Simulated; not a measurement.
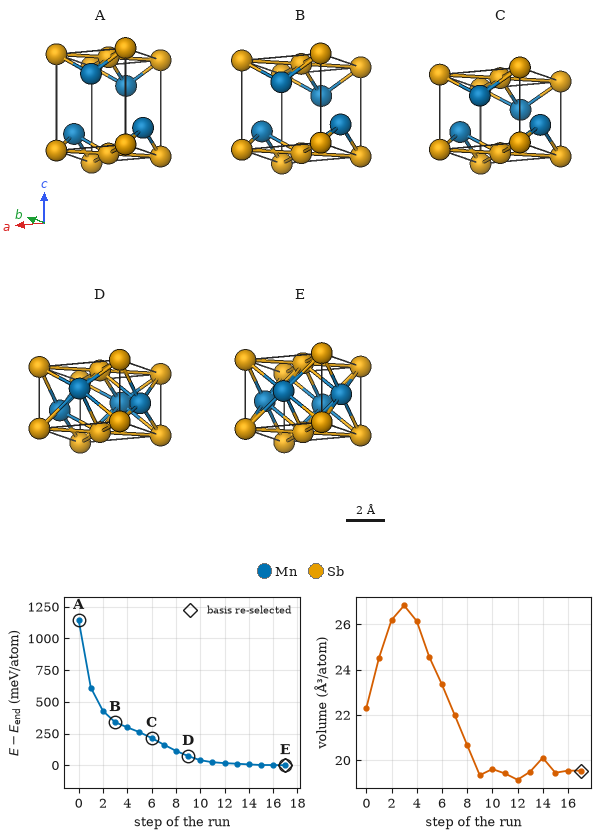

Frames of a relaxation of crystalline MnSb (built on the litharge_129 type) (coarse preliminary run), marked on the history of the run. The picture is a ball-and-stick view of the cell of the calculation, seen from a free direction.

Case: litharge type (P4/nmm, No. 129).

Computed with DFT PBE, scalar-relativistic, plane waves, PAW.

Input
```yaml
crystal:
  lattice:
    - [4.1334915535, 0.0, 0.0]
    - [0.0, 4.1334915535, 0.0]
    - [0.0, 0.0, 5.2230260119]
  atoms:
    - { symbol: Mn, position: [0.0, 0.5, 0.2351], spin: 2.58 }
    - { symbol: Mn, position: [0.5, 0.0, 0.7649], spin: 2.58 }
    - { symbol: Sb, position: [0.0, 0.0, 0.0] }
    - { symbol: Sb, position: [0.5, 0.5, 0.0] }
basis:
  ecutwfc: 420
kpoints:
  mp_grid: { grid: [4, 4, 4] }
hamiltonian:
  xc: pbe
scf:
  occupations: { method: gaussian, width: 0.1 }
  lower_state_search: "off"
output:
  forces: true
  stress: true
  eigenvalues: true
  populations: true
magnetization:
  spin_polarized: true
relax:
  adjacent_minimum: "off"
  f_tol: 0.04
  max_steps: 70
  cell: { stress_tol: 0.4 }
```

Run as
```bash
dft run input.yaml --threads 1 --pin off --max-ram 2560MiB --backend cpu --events-out ev --progress --plain --runs-dir out
```

Q: What happens along the run?

A: The energy falls by 1146 meV per atom in 16 accepted moves (17 points after the start). Largest force component: 4.4 eV/Å at the start, 0.00036 eV/Å at the end. The pressure goes from 26.95 to 0.14 GPa. At 1 point the geometry stayed and the basis and grid were re-selected for the new cell (energy shift of 1.6 meV per atom at most each time). The largest moves relative to the cell, 0.99 Å, are those of Mn1 and Mn2. Mn1 goes along +c. Sb stays in place. Cell: a = b 4.133 → 4.572 Å (+10.6 %), c 5.223 → 3.740 Å (−28.4 %). Volume −12.4 %. Among the contacts that change: Mn1–Sb3 4.498 → 2.953 Å, Mn1–Sb3 (another image) 2.404 → 2.953 Å, Sb3–Sb4 2.923 → 3.233 Å. Bond angles that change, for instance: Sb3–Mn1–Sb3 118.6° → 101.4°, Sb3–Mn1–Sb4 74.9° → 66.4°. The space group (tolerance 0.01 Å) goes from P4/nmm (No. 129) to P4/mmm (No. 123). Energy changes below include the shifts from bases selected anew. From step 0 to 3: Mn atoms move most (0.23 Å), volume +20.3 %, energy −806 meV per atom. From step 3 to 6: Mn atoms move most (0.19 Å), volume −13.0 %, energy −125 meV per atom. From step 6 to 9: Mn atoms move most (0.27 Å), volume −17.2 %, energy −142 meV per atom. From step 9 to 17: Mn atoms move most (0.34 Å), volume +1.0 %, energy −72.4 meV per atom.

| step | E − E(0), meV/atom | largest force component, eV/Å | pressure, GPa | volume, Å³/atom | note |
| --- | --- | --- | --- | --- | --- |
| 0 | 0.00 | 4.3933 | 26.95 | 22.310 |  |
| 1 | -533.11 | 1.6400 | 10.98 | 24.516 |  |
| 2 | -717.35 | 0.5973 | 4.34 | 26.196 |  |
| 3 | -806.06 | 0.2452 | 0.78 | 26.838 |  |
| 4 | -847.19 | 0.1767 | -0.45 | 26.148 |  |
| 5 | -884.76 | 0.3974 | 0.05 | 24.556 |  |
| 6 | -931.11 | 0.5089 | -0.11 | 23.349 |  |
| 7 | -982.91 | 0.6147 | 0.09 | 22.015 |  |
| 8 | -1031.96 | 0.7228 | 0.75 | 20.673 |  |
| 9 | -1073.35 | 0.6491 | 2.68 | 19.340 |  |
| 10 | -1106.10 | 0.3233 | 0.12 | 19.611 |  |
| 11 | -1121.91 | 0.1107 | -0.73 | 19.417 |  |
| 12 | -1129.19 | 0.2717 | 0.32 | 19.139 |  |
| 13 | -1133.73 | 0.3385 | 0.24 | 19.495 |  |
| 14 | -1139.26 | 0.1198 | -1.87 | 20.109 |  |
| 15 | -1143.99 | 0.0029 | 0.23 | 19.448 |  |
| 16 | -1144.19 | 0.0004 | -0.06 | 19.541 |  |
| 17 | -1145.78 | 0.0004 | 0.14 | 19.541 | same geometry, new basis |

Limits of the set-up: the k-point mesh may be coarse for a cell with partly filled bands.

Time and hardware: the PBE cell relaxation behind this (4 atoms in its input) needed 3.5 min on one thread of Arm Neoverse V1, with a peak memory of 0.43 GiB. The host was shared with other jobs. The program was a development build.
